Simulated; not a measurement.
## Single-point calculation, with input and output: SnO

The run: single-point calculation of SnO (4 atoms in the cell). Method and program: DFT, LDA, plane waves, PAW, no spin polarisation.

The structure was built on a prototype by a generator. The geometry comes from this level: r2SCAN. It belongs to a series of runs on one base structure; here: drawn settings.

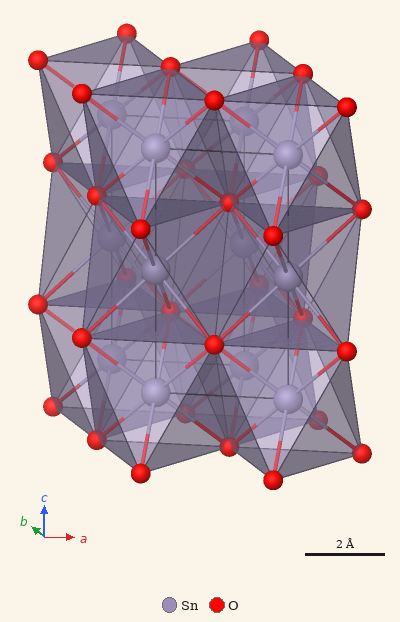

Fig. 1: The input geometry (polyhedral view of the cell of the calculation, seen slightly off an axis; polyhedra are completed across the faces of the cell).

The input:
```yaml
crystal:
  lattice:
    - [3.4232701772, 0.0, 0.0]
    - [-1.7116350886, 2.9646389374, 0.0]
    - [0.0, 0.0, 6.417955429]
  atoms:
    - { symbol: Sn, position: [0.0, 0.0, 0.0] }
    - { symbol: Sn, position: [0.0, 0.0, 0.5] }
    - { symbol: O, position: [0.3333333333, 0.6666666667, 0.25] }
    - { symbol: O, position: [0.6666666667, 0.3333333333, 0.75] }
kpoints:
  mp_grid: { grid: [6, 6, 2] }
hamiltonian:
  xc: lda
scf:
  occupations: { method: fermi_dirac, width: 0.02 }
output:
  optics:
    e_range: [0, 15]
    de: 0.1
    sigma: 0.15
    scissors: 0
    scheme: fermi_dirac
    drude_damping: 0.02
    bands: auto
```

Hardware: 4 threads of Arm Neoverse V1, 24 GiB of memory available, shared host.

Launch command:
```bash
dft run input.yaml --threads 4 --pin off --max-ram 3686MiB --backend cpu --events-out ev --progress --plain --runs-dir out
```

Output:
```
Engine: dft, aarch64-unknown-linux-gnu
Pseudopotentials: kind: paw
Pseudopotential: Sn, paw, valence charge 14, recommended cutoff 420 eV (normal), Sn.paw
Pseudopotential: O, paw, valence charge 6, recommended cutoff 420 eV (normal), O.paw
Functional definition: SPW92
  exchange = slater_x
  correlation = pw_c
Crystal: 4 atoms, lattice volume = 65.134 Å³
Basis set: ecut = 420 eV, 1305 PW (Γ)
Bands: 24, of which v1, the nominal top of the filled ones, is band 20 counted from 1 (19 counted from 0)
Symmetry: 24 space group operations
Space group: P63/mmc (ITA 194), of the structure as read, at distance tolerance 4.0e-5 Å
k-points: 14 of 72
Non-local potential: Sn, projectors of the file, l = 0: 2, l = 1: 2, l = 2: 2, l = 3: 2
Non-local potential: O, projectors of the file, l = 0: 2, l = 1: 2, l = 2: 1
PAW form: soft (Blöchl's): semilocal exchange-correlation on the pseudo side does not see the compensation charge
PAW frozen core: Sn, regenerated for the run's functional, and the local potential with it (the file was generated under x = pbe(κ = 0.804, μ = 0.2195149727645171), c = pbe(β = 0.06672455060314922))
PAW frozen core: O, regenerated for the run's functional, and the local potential with it (the file was generated under x = pbe(κ = 0.804, μ = 0.2195149727645171), c = pbe(β = 0.06672455060314922))
PAW one-centre angular grid: Sn, 590 points (default); XC on 64 Gauss nodes
PAW one-centre angular grid: O, 110 points (default); XC on 64 Gauss nodes
Initial density: superposition of atomic densities (neutral atoms: chi_scale 0, normalization atom), corrected by the library's trained network
Initial wavefunctions: pseudopotential atomic-orbital guess
Functional: x = slater, c = lda
SCF iter   1: F=—  HF=-12867.690361 eV  |F-HF|=—  |Δ(HF+E_count)|=         —  Δρ=2.07e-2  dr2=2.86e-1  ethr=1.77e-3  ⟨swp⟩=6.4  Hψ=1597  notcnv=0
preconditioner: auto → Kerker (q_TF=auto, 2.515 Å⁻¹)  [metal: Δε(μ)=0.029 eV  Ē_g=17.170 eV  σ=0.020 eV  W_gap=0.34  n_scr=22 (ndim 8)  ℏωp=29.1 eV  f_vac=0.003  D(μ)=3.08/eV (n_scr^D=34)]
SCF iter   2: F=—  HF=-12867.650852 eV  |F-HF|=—  |Δ(HF+E_count)|=   3.95e-2  Δρ=1.06e-2  dr2=8.48e-2  ethr=7.15e-4  ⟨swp⟩=2.0  Hψ=500  notcnv=0
preconditioner: auto → Resta (q_TF=auto, 2.515 Å⁻¹)  ε∞=3.9  [insulator: Δε(μ)=0.124 eV  Ē_g=17.220 eV  σ=0.020 eV  W_gap=0.82  n_scr=22 (ndim 8)  ℏωp=29.1 eV  f_vac=0.003  D(μ)=1.24/eV (n_scr^D=2)  ε∞_Penn≈3.9]
SCF iter   3: F=—  HF=-12867.634148 eV  |F-HF|=—  |Δ(HF+E_count)|=   1.67e-2  Δρ=1.68e-3  dr2=2.55e-3  ethr=2.12e-4  ⟨swp⟩=2.0  Hψ=457  notcnv=0
SCF iter   4: F=—  HF=-12867.633621 eV  |F-HF|=—  |Δ(HF+E_count)|=   5.27e-4  Δρ=3.65e-4  dr2=5.15e-5  ethr=6.38e-6  ⟨swp⟩=2.0  Hψ=409  notcnv=0
SCF iter   5: F=—  HF=-12867.633614 eV  |F-HF|=—  |Δ(HF+E_count)|=   6.79e-6  Δρ=5.25e-5  dr2=1.23e-6  ethr=1.29e-7  ⟨swp⟩=2.0  Hψ=429  notcnv=0
SCF iter   6: F=—  HF=-12867.633614 eV  |F-HF|=—  |Δ(HF+E_count)|=   7.46e-8  Δρ=2.58e-5  dr2=3.50e-7  ethr=3.09e-9  ⟨swp⟩=2.0  Hψ=616  notcnv=0
SCF iter   7: F=—  HF=-12867.633614 eV  |F-HF|=—  |Δ(HF+E_count)|=   7.63e-8  Δρ=3.17e-6  dr2=7.41e-9  ethr=8.75e-10  ⟨swp⟩=2.9  Hψ=612  notcnv=0
SCF iter   8: F=—  HF=-12867.633614 eV  |F-HF|=—  |Δ(HF+E_count)|=   1.10e-9  Δρ=3.22e-7  dr2=6.95e-11  ethr=1.85e-11  ⟨swp⟩=2.0  Hψ=409  notcnv=0
SCF iter   9: F=-12867.633614 eV  HF=-12867.633614 eV  |F-HF|=7.28e-12  |Δ(HF+E_count)|=    0.00e0  Δρ=6.08e-8  dr2=3.39e-12  ethr=1.00e-12  ⟨swp⟩=3.5  Hψ=797  notcnv=0
SCF 1 converged in 9 iterations: F = -12867.633614 eV  dr2 = 3.39e-12
  greatest PAW one-centre occupation: 0.994 electrons in one spin orbital (limit 2), on the Sn atom at site 1 (counted from 0), in its partial waves of l = 2
NSCF: frozen V_eff on 14 k-points
Optics k sum: 0 of 14 k-points
Optics k sum: 1 of 14 k-points
Optics k sum: 2 of 14 k-points
Optics k sum: 3 of 14 k-points
Optics k sum: 4 of 14 k-points
Optics k sum: 5 of 14 k-points
Optics k sum: 6 of 14 k-points
Optics k sum: 7 of 14 k-points
Optics k sum: 8 of 14 k-points
Optics k sum: 9 of 14 k-points
Optics k sum: 10 of 14 k-points
Optics k sum: 11 of 14 k-points
Optics k sum: 12 of 14 k-points
Optics k sum: 13 of 14 k-points
Optics k sum: 14 of 14 k-points
Optics k sum: 0 of 14 k-points
Optics k sum: 1 of 14 k-points
Optics k sum: 2 of 14 k-points
Optics k sum: 3 of 14 k-points
Optics k sum: 4 of 14 k-points
Optics k sum: 5 of 14 k-points
Optics k sum: 6 of 14 k-points
Optics k sum: 7 of 14 k-points
Optics k sum: 8 of 14 k-points
Optics k sum: 9 of 14 k-points
Optics k sum: 10 of 14 k-points
Optics k sum: 11 of 14 k-points
Optics k sum: 12 of 14 k-points
Optics k sum: 13 of 14 k-points
Optics k sum: 14 of 14 k-points
Optics k sum: 0 of 14 k-points
Optics k sum: 1 of 14 k-points
Optics k sum: 2 of 14 k-points
Optics k sum: 3 of 14 k-points
Optics k sum: 4 of 14 k-points
Optics k sum: 5 of 14 k-points
Optics k sum: 6 of 14 k-points
Optics k sum: 7 of 14 k-points
Optics k sum: 8 of 14 k-points
Optics k sum: 9 of 14 k-points
Optics k sum: 10 of 14 k-points
Optics k sum: 11 of 14 k-points
Optics k sum: 12 of 14 k-points
Optics k sum: 13 of 14 k-points
Optics k sum: 14 of 14 k-points
Optics k sum: 0 of 14 k-points
Optics k sum: 1 of 14 k-points
Optics k sum: 2 of 14 k-points
Optics k sum: 3 of 14 k-points
Optics k sum: 4 of 14 k-points
Optics k sum: 5 of 14 k-points
Optics k sum: 6 of 14 k-points
Optics k sum: 7 of 14 k-points
Optics k sum: 8 of 14 k-points
Optics k sum: 9 of 14 k-points
Optics k sum: 10 of 14 k-points
Optics k sum: 11 of 14 k-points
Optics k sum: 12 of 14 k-points
Optics k sum: 13 of 14 k-points
Optics k sum: 14 of 14 k-points
output.optics: what the bands over the 87 summed would add to eps1, eps2 and the energy-loss function is held between a lower and an upper bound (5 Lanczos steps). eps1, eps2 and their loss function (loss_summed_bands) are given on every row as the summed bands alone make them. Along an axis, on a row where the two bounds hold the loss function to about 1 % of the greater of itself and 0.5 % of |1/eps|, its cell (loss_completed) is given, with the completed eps1 and eps2 that it is formed of (a cell that is left empty reads nan in the table and null in the record). The two bounds hold it so along every axis on all 150 rows up to 15.000 eV. The run works to bound the rows up to 37.867 eV and no higher ones: a peak of the loss function over that energy may be left empty with no warning. To have the run work for it, set output.optics.bands.spectra_wanted_up_to to a higher energy. perfect_screening_sum, loss_f_sum_n_eff and, beside carriers, perfect_screening_limit are those of loss_summed_bands: over the bounded function the two sums would run over rows that are not all bounded, and lack what the bands left out lay past the top of the energy grid. Bounded is said of the bands left out alone, which are those that the basis at basis.ecutwfc holds: it says nothing of that cutoff, of the k-point mesh, of what the sum inside its cells errs by (eps2_relative_error), of the factors of all_electron_strengths, nor of how far the SCF is converged. The bands left out are taken at the k-points, and what their mean over the points' cells stands off that by is in neither bound: the run's estimate of it, which the test of a row counts in, is 0.07 % of |eps| at the most among the values given; where the mean stood off by over 0.5 % the points' spread read 0.1 to 3 times that
SCF converged after 9 iterations
Free energy (F): -12867.633614 eV
Harris-Foulkes:  -12867.633614 eV  (|F-HF|=7.28e-12)
Internal energy: -12867.632111 eV  (E = F + TS)
E sigma→0 (E₀):  -12867.632862 eV
Entropy (-TS):   -0.001503 eV (-0.376 meV/atom)
Fermi energy:    10.622610 eV
--- Per-component energies (eV) ---
  E_band       = -149.371300
  E_kinetic    = 716.091204
  E_local      = -2088.971975  (includes V_loc(G=0)·N_el)
  E_nonlocal   = 42.412824
  E_hartree    = 1167.393962
  E_xc         = -904.689483
  E_vxc        = -385.044969  (∫ρ·V_xc dr)
  E_paw        = -8274.146196  (= ΣΔE_a)
  E_vpaw       = -768.650957  (= ΣTr[D̂ρ^β])
  E_aug_tail   = 0.004652  (compensation charges beyond the density's cutoff)
  E_ewald      = -3526.770738
  E_core_change = 1.043639  (= ΣΔE_core)
  E_smearing   = -0.001503  (= −TS)
  E_closure    = 0.000000  (closes the sum)
  Σ components = -12867.633614   (vs F -12867.633614, Δ=0.00e0)
--- Band table (eV; the first three rows and the last of 14) ---
  k-point 0: bands = ["-11.1462", "-11.0094", "-11.0094", "-10.9949", "-10.9949", "-10.9537", "-10.9537", "-10.9290", "-10.8767", "-10.8767", "-7.8938", "-7.3242", "1.1589", "3.4228", "6.6192", "7.5001", "7.5001", "7.7263", "7.7263", "9.9261", "11.0886", "16.5016", "16.5016", "17.5835"]
  k-point 1: bands = ["-11.0373", "-11.0373", "-11.0021", "-11.0021", "-11.0021", "-11.0021", "-10.9154", "-10.9154", "-10.9154", "-10.9154", "-7.6275", "-7.6275", "2.1149", "2.1149", "7.6170", "7.6170", "7.6170", "7.6170", "8.1462", "8.1462", "13.5430", "13.5430", "16.9883", "16.9883"]
  k-point 2: bands = ["-11.1308", "-11.0371", "-11.0027", "-10.9933", "-10.9772", "-10.9647", "-10.9594", "-10.9062", "-10.8923", "-10.8798", "-7.7326", "-7.1608", "1.6010", "3.0878", "6.4718", "6.7462", "7.2205", "7.7031", "7.9230", "10.5904", "11.2185", "14.4336", "15.4964", "16.5477"]
  k-point 13: bands = ["-11.0536", "-11.0536", "-10.9695", "-10.9695", "-10.9556", "-10.9556", "-10.9454", "-10.9454", "-10.9440", "-10.9440", "-6.8346", "-6.8346", "3.2208", "3.2208", "4.8791", "4.8791", "7.0897", "7.0897", "9.3933", "9.3933", "10.8381", "10.8381", "14.0176", "14.0176"]
```

File optics_head.txt:
```
# E[eV]	eps2_interband_xx	eps2_interband_yy	eps2_interband_zz	eps2_interband_xy	eps2_interband_xz	eps2_interband_yz	eps1_interband_xx	eps1_interband_yy	eps1_interband_zz	eps1_interband_xy	eps1_interband_xz	eps1_interband_yz	eps2_xx	eps2_yy	eps2_zz	eps2_xy	eps2_xz	eps2_yz	eps1_xx	eps1_yy	eps1_zz	eps1
# format = dft-optics/6
# intraband_term = drude
# n_periodic_directions = 3
# eps1_interband_at_0(xx yy zz xy xz yz) = 24.446975 24.446975 25.842558 0.000000 0.000000 0.000000
# eps1_interband_at_0_completed(xx yy zz) = 24.473764 24.473764 25.869480
# k_sum = mesh_cells
# eps2_relative_error = 0.0022
# drude_weight_relative_error = 0.0634
# eps1_interband_at_0_relative_error = 0.0500
# f_sum_interband_n_eff(xx yy zz) = 37.656119 37.656119 37.512621
# f_sum_interband_n_eff_momentum_only(xx yy zz) = 19.579612 19.579612 19.497911
# fermi_ev = 10.538738
# fermi_mp_grid = 6 6 2
# fermi_mp_shift = 0 0 0
# occupation_method = fermi_dirac
# smearing_width_ev = 2e-2
# drude_damping_ev = 2e-2
# drude_plasma_energy_squared_ev2(xx yy zz xy xz yz) = 6.325748 6.325748 8.068609 0.000000 0.000000 0.000000
# drude_plasma_energy_ev(xx yy zz) = 2.515104 2.515104 2.840530
# f_sum_intraband_n_eff(xx yy zz) = 0.298818 0.298818 0.381148
# unresolved_interband_energy_squared_ev2(xx yy zz xy xz yz) = 0.000000 0.000000 0.000000 0.000000 0.000000 0.000000
# f_sum_unresolved_interband_n_eff(xx yy zz) = 0.000000 0.000000 0.000000
# f_sum_n_eff(xx yy zz) = 37.954937 37.954937 37.893769 of n_electrons = 40.000000
# loss_f_sum_n_eff(xx yy zz) = 37.952175 37.952175 37.889546
# perfect_screening_sum(xx yy zz) = 1.000000 1.000000 1.000000
# perfect_screening_sum_on_rows(xx yy zz) = 1.000091 1.000091 0.999792
# perfect_screening_limit(xx yy zz) = 1.000000 1.000000 1.000000
# the maxima of the summed bands' own loss function (the loss_summed_bands columns) are measured between the rows too: peak_sampling_summed_bands says what part of their heights the rows count for, and missed_extrema_summed_bands lists those of which they count for under four fifths, the half width
# peak_sampling_summed_bands_xx(least_part_sampled least_sampled_at_ev n_extrema n_missed) = 9.636370e-1 0.522308249222972 7 0
# peak_sampling_summed_bands_yy(least_part_sampled least_sampled_at_ev n_extrema n_missed) = 9.636370e-1 0.5223082492229717 7 0
# peak_sampling_summed_bands_zz(least_part_sampled least_sampled_at_ev n_extrema n_missed) = 7.972907e-1 0.5528275340984541 8 1
# missed_extrema_summed_bands_zz_0(kind at_ev height curvature_half_width_ev lorentzian_area_ev part_sampled) = finite 0.5528275340984541 1.162888e-1 9.355350e-2 3.417809e-2 7.972907e-1
# peak_sampling_completed and missed_extrema_completed say the same of the loss function that is bounded in the bands left out (the loss_completed columns), of its maxima between two points that are bounded alone
# peak_sampling_completed_xx(least_part_sampled least_sampled_at_ev n_extrema n_missed) = 9.645430e-1 0.5219930513439364 7 0
# peak_sampling_completed_yy(least_part_sampled least_sampled_at_ev n_extrema n_missed) = 9.645430e-1 0.5219930513439366 7 0
# peak_sampling_completed_zz(least_part_sampled least_sampled_at_ev n_extrema n_missed) = 7.946658e-1 0.5525417443316712 8 1
# missed_extrema_completed_zz_0(kind at_ev height curvature_half_width_ev lorentzian_area_ev part_sampled) = finite 0.5525417443316712 1.163363e-1 9.336271e-2 3.412234e-2 7.946658e-1
# n_bands = 87
# n_bands_set_by = photon_energy
# the loss_summed_bands columns' heights are not shown to be converged in n_bands (drawn for output.optics.bands)
# valid_up_to_ev = 38.135174
# evaluated_top_ev = 75.400000
# all_electron_strengths = true
# band_completion = completed
# the eps1, eps2 and loss_summed_bands columns, and eps_inf_summed_bands or eps1_interband_at_0, are the summed bands' own on every row. eps_inf is eps_inf_completed where that is given along all three axes. loss_summed_bands is the loss function of that eps1 and eps2 (beside carriers the total's).
# response = whole
# tolerance = 0.01
# method = lanczos_chains
# lanczos_steps = 5
# chains_run = together
# ended_by = wanted_rows_settled
# boundable_up_to_ev = 38.585174
# wanted_up_to_ev = 37.866703
# the run works to bound the rows up to wanted_up_to_ev and no higher ones, so that a peak of the completed columns over that energy may read nan with no warning: a higher spectra_wanted_up_to under output.optics.bands (a deck at auto types it in the place of auto) has the run work for it too
# change_inside_cells = 0.0007 (estimated)
# the bands left out are taken at the k-points, and what their mean over the points' cells stands off that by is in neither bound: this much, as a part of |eps| at the most among the values given, which the test of a row counts in (under method = linear_solves it holds an estimate of how far a sum a
# bound_at_0(xx yy zz) = bounded bounded bounded
# rows_by_bound_xx(bounded bounds_too_wide limited_by_band_error limited_by_mesh_spread above_boundable_range not_finite) = 150 0 0 0 0 0
# rows_by_bound_yy(bounded bounds_too_wide limited_by_band_error limited_by_mesh_spread above_boundable_range not_finite) = 150 0 0 0 0 0
# rows_by_bound_zz(bounded bounds_too_wide limited_by_band_error limited_by_mesh_spread above_boundable_range not_finite) = 150 0 0 0 0 0
# bounded_ranges_ev_xx = 0.100000-15.000000
# bounded_ranges_ev_yy = 0.100000-15.000000
# bounded_ranges_ev_zz = 0.100000-15.000000
```

Summary:

```json
{"quantity": "outcome", "value": "converged"}
{"quantity": "space group (tolerance 0.01 Å)", "value": "P6₃/mmc (194)"}
{"quantity": "electrons treated", "value": "40"}
{"quantity": "free energy", "value": "−12867.6336 eV"}
{"quantity": "Fermi energy", "value": "10.623 eV"}
{"quantity": "band gap", "value": "none (metallic)"}
{"quantity": "wall time", "value": "46 s (CPU time 3 min)"}
{"quantity": "peak memory", "value": "0.79 GiB"}
```

Remarks:

Settings noted for this run: drawn settings. Warnings of the run: the optical spectrum is taken on partly filled bands. The k-point mesh may be coarse for a cell of this size, so the results may not be converged.
